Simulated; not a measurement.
Geometry relaxation of SnO$_{2}$ (part 1 of 2)

SnO$_{2}$ (Fd-3m, 6 atoms in the cell), computed with DFT PBE, scalar-relativistic, plane waves, PAW, no spin polarisation.

The structure was made by swapping elements on the sites of another compound; it need not be a known phase. It belongs to a series of runs on one base structure; here: cubic Laves (C15) type (Fd-3m, No. 227). Figures and captions count atoms from 1; the log counts them from 0 in places.

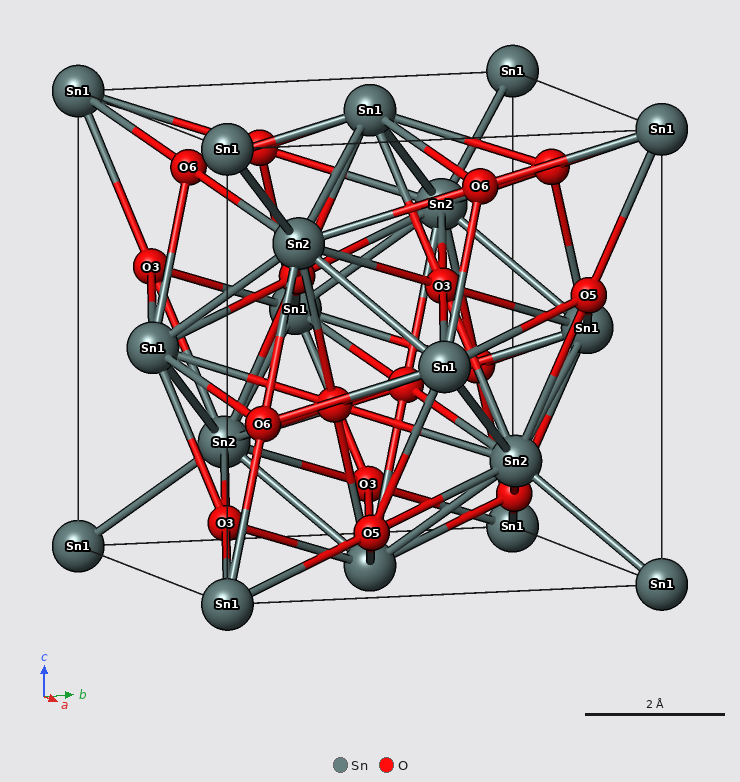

Figure 1. The structure as given in the input (ball-and-stick view of the cell 4 times as large as that of the calculation, set on its symmetry axes, seen slightly off an axis; atoms are numbered from 1 in the order of the input).

### Input file
```yaml
crystal:
  lattice:
    - [0.0, 3.320356239, 3.320356239]
    - [3.320356239, 0.0, 3.320356239]
    - [3.320356239, 3.320356239, 0.0]
  atoms:
    - { symbol: Sn, position: [0.0, 0.0, 0.0] }
    - { symbol: Sn, position: [0.25, 0.25, 0.25] }
    - { symbol: O, position: [0.625, 0.625, 0.625] }
    - { symbol: O, position: [0.125, 0.625, 0.625] }
    - { symbol: O, position: [0.625, 0.625, 0.125] }
    - { symbol: O, position: [0.625, 0.125, 0.625] }
basis:
  ecutwfc: 420
kpoints:
  mp_grid: { grid: [4, 4, 4] }
hamiltonian:
  xc: pbe
scf:
  occupations: { method: gaussian, width: 0.1 }
  lower_state_search: "off"
output:
  forces: true
  stress: true
  eigenvalues: true
relax:
  adjacent_minimum: "off"
  f_tol: 0.04
  max_steps: 70
  cell: { stress_tol: 0.4 }
```

Command:
```bash
dft run input.yaml --threads 1 --pin off --max-ram 2560MiB --backend cpu --events-out ev --progress --plain --runs-dir out
```

### What the program printed
```
Engine: dft, aarch64-unknown-linux-gnu
Pseudopotentials: kind: paw
Pseudopotential: Sn, paw, valence charge 14, recommended cutoff 420 eV (normal), Sn.paw
Pseudopotential: O, paw, valence charge 6, recommended cutoff 420 eV (normal), O.paw
Functional definition: PBE
  parameter kappa = 0.804
  parameter beta = 0.06672455060314922
  exchange = pbe_x(kappa = kappa, mu = beta*pi^2/3)
  correlation = pbe_c(beta = beta)
Crystal: 6 atoms, lattice volume = 73.212 Å³
Basis set: ecut = 420 eV, 1459 PW (Γ), exchange–correlation on 64×64×64 points (8 copies of the dense FFT grid, shifted against one another)
Bands: 32, of which v1, the nominal top of the filled ones, is band 26 counted from 1 (25 counted from 0)
Symmetry: 48 space group operations
Space group: Fd-3m (ITA 227), of the structure as read, at distance tolerance 4.2e-5 Å
k-points: 8 of 64
Non-local potential: Sn, projectors of the file, l = 0: 2, l = 1: 2, l = 2: 2, l = 3: 2
Non-local potential: O, projectors of the file, l = 0: 2, l = 1: 2, l = 2: 1
PAW form: soft (Blöchl's): semilocal exchange-correlation on the pseudo side does not see the compensation charge
PAW one-centre angular grid: Sn, 590 points (default); XC on 64 Gauss nodes
PAW one-centre angular grid: O, 110 points (default); XC on 64 Gauss nodes
Initial density: superposition of atomic densities (neutral atoms: chi_scale 0, normalization atom), corrected by the library's trained network
Initial wavefunctions: pseudopotential atomic-orbital guess
Functional: x = pbe(κ = 0.804, μ = 0.2195149727645171), c = pbe(β = 0.06672455060314922)
SCF iter   1: F=—  HF=-14304.045433 eV  |F-HF|=—  |Δ(HF+E_count)|=         —  Δρ=2.60e-2  dr2=1.19e-1  ethr=1.77e-3  ⟨swp⟩=5.6  Hψ=1081  notcnv=0
preconditioner: auto → none  [insulator: Δε(μ)=0.175 eV  Ē_g=14.931 eV  σ=0.100 eV  W_gap=0.78  n_scr=14 (ndim 8)  ℏωp=31.3 eV  f_vac=0.000  D(μ)=2.04/eV (n_scr^D=14)  ε∞_Penn≈5.4]
SCF iter   2: F=—  HF=-14304.010683 eV  |F-HF|=—  |Δ(HF+E_count)|=   3.47e-2  Δρ=8.75e-3  dr2=1.16e-2  ethr=2.29e-4  ⟨swp⟩=1.9  Hψ=333  notcnv=0
SCF iter   3: F=—  HF=-14304.008654 eV  |F-HF|=—  |Δ(HF+E_count)|=   2.03e-3  Δρ=4.97e-4  dr2=1.36e-4  ethr=2.23e-5  ⟨swp⟩=2.0  Hψ=376  notcnv=0
SCF iter   4: F=—  HF=-14304.008636 eV  |F-HF|=—  |Δ(HF+E_count)|=   1.72e-5  Δρ=3.26e-4  dr2=1.93e-5  ethr=2.62e-7  ⟨swp⟩=2.8  Hψ=448  notcnv=0
SCF iter   5: F=—  HF=-14304.008657 eV  |F-HF|=—  |Δ(HF+E_count)|=   2.09e-5  Δρ=4.21e-5  dr2=3.58e-7  ethr=3.72e-8  ⟨swp⟩=2.6  Hψ=438  notcnv=0
SCF iter   6: F=-14304.008657 eV  HF=-14304.008657 eV  |F-HF|=3.26e-9  |Δ(HF+E_count)|=   4.74e-9  Δρ=4.24e-6  dr2=4.80e-9  ethr=1.92e-10  ⟨swp⟩=7.6  Hψ=1092  notcnv=0
SCF 1 converged in 6 iterations: F = -14304.008657 eV  dr2 = 4.80e-9
  greatest PAW one-centre occupation: 0.993 electrons in one spin orbital (limit 2), on the Sn atom at site 1 (counted from 0), in its partial waves of l = 2
relax step   1: F+E_penalty+E_count = -14304.00865738 eV  Δ(F+E_penalty+E_count) = +0.000e0 eV  max|allowed force component| = 4.009e-17 eV/Å  Δτ_max = 0.0000 Å  P = +6.652 GPa  Ω = 73.212 Å³  (6 SCF iters, dr2 threshold 1.00e-7 eV, accepted)
Crystal: 6 atoms, lattice volume = 80.135 Å³
Basis set: ecut = 420 eV, 1471 PW (Γ), exchange–correlation on 64×64×64 points (8 copies of the dense FFT grid, shifted against one another)
Initial density: handed on by an earlier stage of this run
Initial wavefunctions: those handed on with the density
iter 1 solved again at ethr=1.56e-4 eV; its pass at ethr=3.10e-3 eV (dr2=8.13e-2 eV) is discarded
SCF iter   1: F=—  HF=-14304.039038 eV  |F-HF|=—  |Δ(HF+E_count)|=         —  Δρ=9.81e-3  dr2=7.87e-2  ethr=1.56e-4  ⟨swp⟩=1.1  Hψ=1265  notcnv=0
preconditioner: auto → Kerker (q_TF=auto, 2.539 Å⁻¹)  [metal: Δε(μ)=0.066 eV  Ē_g=14.469 eV  σ=0.100 eV  W_gap=0.36  n_scr=14 (ndim 8)  ℏωp=29.9 eV  f_vac=0.000  D(μ)=6.08/eV (n_scr^D=64)]
SCF iter   2: F=—  HF=-14304.024607 eV  |F-HF|=—  |Δ(HF+E_count)|=   1.44e-2  Δρ=4.18e-3  dr2=3.26e-2  ethr=1.51e-4  ⟨swp⟩=1.0  Hψ=256  notcnv=0
preconditioner: auto → none  [insulator: Δε(μ)=0.099 eV  Ē_g=14.483 eV  σ=0.100 eV  W_gap=0.52  n_scr=14 (ndim 8)  ℏωp=29.9 eV  f_vac=0.000  D(μ)=5.19/eV (n_scr^D=58)  ε∞_Penn≈5.3]
SCF iter   3: F=—  HF=-14304.014010 eV  |F-HF|=—  |Δ(HF+E_count)|=   1.06e-2  Δρ=5.69e-4  dr2=2.02e-4  ethr=6.27e-5  ⟨swp⟩=2.2  Hψ=346  notcnv=0
SCF iter   4: F=—  HF=-14304.014085 eV  |F-HF|=—  |Δ(HF+E_count)|=   7.51e-5  Δρ=2.82e-4  dr2=1.84e-5  ethr=3.88e-7  ⟨swp⟩=2.0  Hψ=479  notcnv=0
SCF iter   5: F=—  HF=-14304.014086 eV  |F-HF|=—  |Δ(HF+E_count)|=   1.47e-6  Δρ=5.57e-5  dr2=1.24e-6  ethr=3.53e-8  ⟨swp⟩=2.0  Hψ=444  notcnv=0
SCF iter   6: F=-14304.014087 eV  HF=-14304.014087 eV  |F-HF|=1.13e-8  |Δ(HF+E_count)|=   5.75e-7  Δρ=7.16e-6  dr2=1.36e-8  ethr=1.15e-9  ⟨swp⟩=7.2  Hψ=1087  notcnv=0
SCF 2 converged in 6 iterations: F = -14304.014087 eV  dr2 = 1.36e-8
  greatest PAW one-centre occupation: 0.992 electrons in one spin orbital (limit 2), on the Sn atom at site 1 (counted from 0), in its partial waves of l = 2
relax step   2: F+E_penalty+E_count = -14304.01408699 eV  Δ(F+E_penalty+E_count) = -5.430e-3 eV  max|allowed force component| = 1.164e-16 eV/Å  Δτ_max = 0.0000 Å  P = -4.018 GPa  Ω = 80.135 Å³  energy of the carried Pulay correction = -3.486e-2 eV  (6 SCF iters, dr2 threshold 6.00e-7 eV, accepted)
Crystal: 6 atoms, lattice volume = 77.379 Å³
iter 1 solved again at ethr=1.98e-5 eV; its pass at ethr=3.10e-3 eV (dr2=1.03e-2 eV) is discarded
SCF iter   1: F=—  HF=-14304.069005 eV  |F-HF|=—  |Δ(HF+E_count)|=         —  Δρ=3.35e-3  dr2=1.01e-2  ethr=1.98e-5  ⟨swp⟩=1.0  Hψ=1242  notcnv=0
preconditioner: auto → none  [insulator: Δε(μ)=0.149 eV  Ē_g=14.678 eV  σ=0.100 eV  W_gap=0.71  n_scr=14 (ndim 8)  ℏωp=30.4 eV  f_vac=0.000  D(μ)=3.39/eV (n_scr^D=26)  ε∞_Penn≈5.3]
SCF iter   2: F=—  HF=-14304.065871 eV  |F-HF|=—  |Δ(HF+E_count)|=   3.13e-3  Δρ=8.24e-4  dr2=9.08e-4  ethr=1.93e-5  ⟨swp⟩=1.0  Hψ=256  notcnv=0
SCF iter   3: F=—  HF=-14304.065650 eV  |F-HF|=—  |Δ(HF+E_count)|=   2.22e-4  Δρ=1.92e-4  dr2=1.17e-5  ethr=1.75e-6  ⟨swp⟩=2.4  Hψ=337  notcnv=0
SCF iter   4: F=—  HF=-14304.065699 eV  |F-HF|=—  |Δ(HF+E_count)|=   4.94e-5  Δρ=4.54e-5  dr2=4.89e-7  ethr=2.24e-8  ⟨swp⟩=2.0  Hψ=383  notcnv=0
iter 5 did not close the SCF: its close was put off for the readings that it lacked (scf_convergence_deferred on its scf_iter line)
SCF iter   5: F=-14304.065700 eV  HF=-14304.065700 eV  |F-HF|=5.94e-8  |Δ(HF+E_count)|=   7.54e-7  Δρ=1.04e-5  dr2=3.97e-8  ethr=9.41e-10  ⟨swp⟩=2.0  Hψ=453  notcnv=0
SCF iter   6: F=-14304.065700 eV  HF=-14304.065700 eV  |F-HF|=9.53e-10  |Δ(HF+E_count)|=   7.00e-8  Δρ=1.30e-6  dr2=1.49e-9  ethr=7.63e-11  ⟨swp⟩=2.0  Hψ=766  notcnv=0
SCF 3 converged in 6 iterations: F = -14304.065700 eV  dr2 = 1.49e-9
relax step   3: F+E_penalty+E_count = -14304.06569992 eV  Δ(F+E_penalty+E_count) = -5.161e-2 eV  max|allowed force component| = 7.093e-17 eV/Å  Δτ_max = 0.0000 Å  P = -0.313 GPa  Ω = 77.379 Å³  energy of the carried Pulay correction = -2.137e-2 eV  (6 SCF iters, dr2 threshold 6.00e-7 eV, accepted)
Initial wavefunctions: pseudopotential atomic-orbital guess (no wavefunctions were taken with the density)
iter 1 solved again at ethr=2.62e-7 eV; its pass at ethr=3.10e-3 eV (dr2=1.36e-4 eV) is discarded
SCF iter   1: F=—  HF=-14304.096012 eV  |F-HF|=—  |Δ(HF+E_count)|=         —  Δρ=6.71e-4  dr2=5.44e-5  ethr=2.62e-7  ⟨swp⟩=2.5  Hψ=1621  notcnv=0
preconditioner: auto → none  [insulator: Δε(μ)=0.142 eV  Ē_g=14.661 eV  σ=0.100 eV  W_gap=0.68  n_scr=14 (ndim 8)  ℏωp=30.4 eV  f_vac=0.000  D(μ)=3.91/eV (n_scr^D=26)  ε∞_Penn≈5.3]
SCF iter   2: F=—  HF=-14304.096122 eV  |F-HF|=—  |Δ(HF+E_count)|=   1.10e-4  Δρ=2.95e-4  dr2=8.17e-6  ethr=1.05e-7  ⟨swp⟩=2.0  Hψ=383  notcnv=0
SCF iter   3: F=—  HF=-14304.096150 eV  |F-HF|=—  |Δ(HF+E_count)|=   2.74e-5  Δρ=5.19e-5  dr2=2.67e-7  ethr=1.57e-8  ⟨swp⟩=2.0  Hψ=383  notcnv=0
SCF iter   4: F=—  HF=-14304.096150 eV  |F-HF|=—  |Δ(HF+E_count)|=   4.33e-7  Δρ=4.05e-6  dr2=5.57e-9  ethr=5.14e-10  ⟨swp⟩=2.0  Hψ=383  notcnv=0
iter 5 did not close the SCF: its close was put off for the readings that it lacked (scf_convergence_deferred on its scf_iter line)
SCF iter   5: F=-14304.096150 eV  HF=-14304.096150 eV  |F-HF|=2.44e-10  |Δ(HF+E_count)|=   4.22e-9  Δρ=1.09e-6  dr2=4.48e-10  ethr=1.07e-11  ⟨swp⟩=2.0  Hψ=446  notcnv=0
SCF iter   6: F=-14304.096150 eV  HF=-14304.096150 eV  |F-HF|=3.64e-12  |Δ(HF+E_count)|=  3.49e-10  Δρ=2.81e-7  dr2=3.09e-11  ethr=1.00e-12  ⟨swp⟩=2.2  Hψ=779  notcnv=0
SCF 4 converged in 6 iterations: F = -14304.096150 eV  dr2 = 3.09e-11
relax step   4: F+E_penalty+E_count = -14304.09614994 eV  Δ(F+E_penalty+E_count) = -3.045e-2 eV  max|allowed force component| = 1.079e-16 eV/Å  Δτ_max = 0.0000 Å  P = +0.211 GPa  Ω = 77.379 Å³  stress off target by 2.11e-1 GPa  SCF on the basis re-selected at this cell (its energy is not comparable with the rows above)  (6 SCF iters)
```

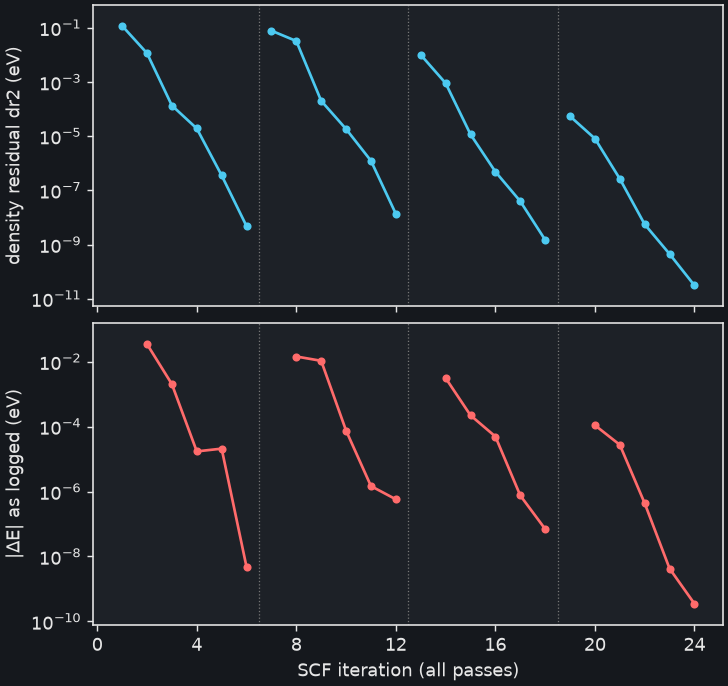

Figure 2. Convergence of the self-consistent field: density residual dr2 and size of the energy change against the SCF iteration. The dotted lines part the SCF passes of the relaxation: geometry steps, rejected trials and re-solves on a re-selected basis. The passes take 6, 6, 6 and 6 iterations.

Timing: the PBE cell relaxation behind this (6 atoms in its input) needed 6.2 s (wall time) on one thread of Arm Neoverse V1, with a peak memory of 0.32 GiB. The host was shared, so the time is rough. The program was a development build.
